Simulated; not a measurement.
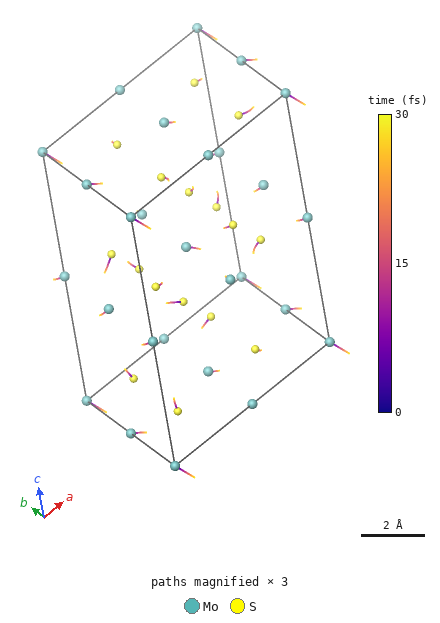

A Born-Oppenheimer molecular dynamics run of a 24-atom cell of MoS$_{2}$ (built on the fluorite type), 30 fs long. Lines trace each atom's path, coloured by time; spheres stand at the starting positions. The excursions are magnified 3 times. Seen slightly off an axis in the reduced simulation cell.

Computed with DFT, PBEsol, plane waves, PAW. Settings: plane-wave cutoff 420 eV; k-point mesh 2 × 2 × 2; Fermi-Dirac smearing 0.069 eV; constant energy (NVE); velocities drawn for 800 K; time step 1.5 fs.

Q: How do the atoms move?

A: In the second half of the run the atoms are, in the root-mean-square, this far from where they began (common drift taken out): S 0.14 Å, Mo 0.12 Å. The run lasts only 30 fs, too short to tell vibration from diffusion.

Limits of the set-up: the k-point mesh may be coarse for a cell with partly filled bands.

Cost: the PBEsol dynamics run behind this (24 atoms in its input) took 3.1 min (wall time) on 4 threads of Arm Neoverse N1, with a peak memory of 1.7 GiB. The host was shared with other jobs. The program was a development build.
